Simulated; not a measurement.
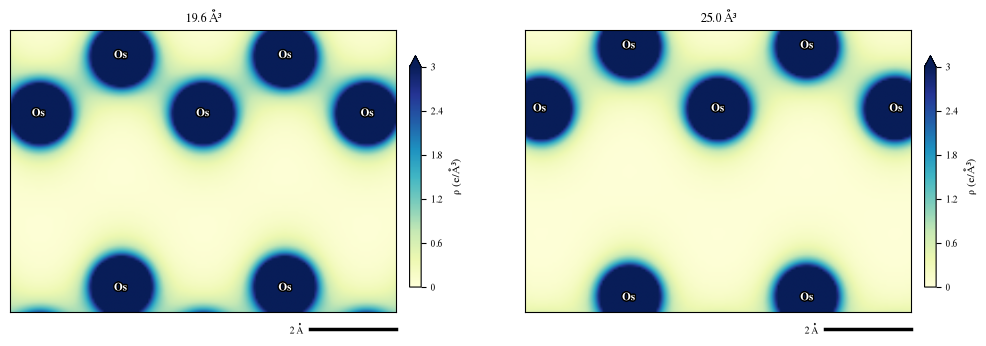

Os. The valence pseudo-density of cells scaled evenly to different volumes (given per atom above each panel), on the (011̄) plane of each (indices in the axes of the cell below), at one length scale and on one colour scale.

A generated structure, not necessarily the stable one; computed without spin polarisation.

Computed with an electronic-structure code, DFT, BLYP, plane waves (420 eV) with PAW, scalar-relativistic.

The largest cell:

```
Os
1.0
     0.00000    2.92413    2.92413
     2.92413    0.00000    2.92413
     2.92413    2.92413    0.00000
Os
2
Direct
  0.12500 0.12500 0.12500
  0.87500 0.87500 0.87500
```

| volume (Å³/atom) | Os–Os contact in the plane (Å) | ρ at its midpoint (e/Å³) | pressure (GPa) | 
| --- | --- | --- | --- |
| 19.65 | 2.337 | 0.956 | 31.3 | 
| 23.22 | 2.471 | ? | ? | 
| 25.00 | 2.532 | 0.684 | −15.7 | 

What values belong in the row with question marks?

Answer. Over the known rows ln ρ falls by 1.72 per Å of Os–Os distance (the line through the two), which gives 0.760 e/Å³ at 2.471 Å; the calculation gives 0.760 e/Å³. For the pressure, a straight line in volume between the neighbouring rows gives −0.1 GPa; the calculation gives −6.5, lower because pressure rises ever faster on compression.

Cost: 3 timed runs behind this (BLYP equation of state; inputs of 2 atoms) needed 1.4 to 1.5 s of wall time each, on 2 threads of Arm Neoverse V2. The hosts were shared, so the times are rough. The program was a development build.
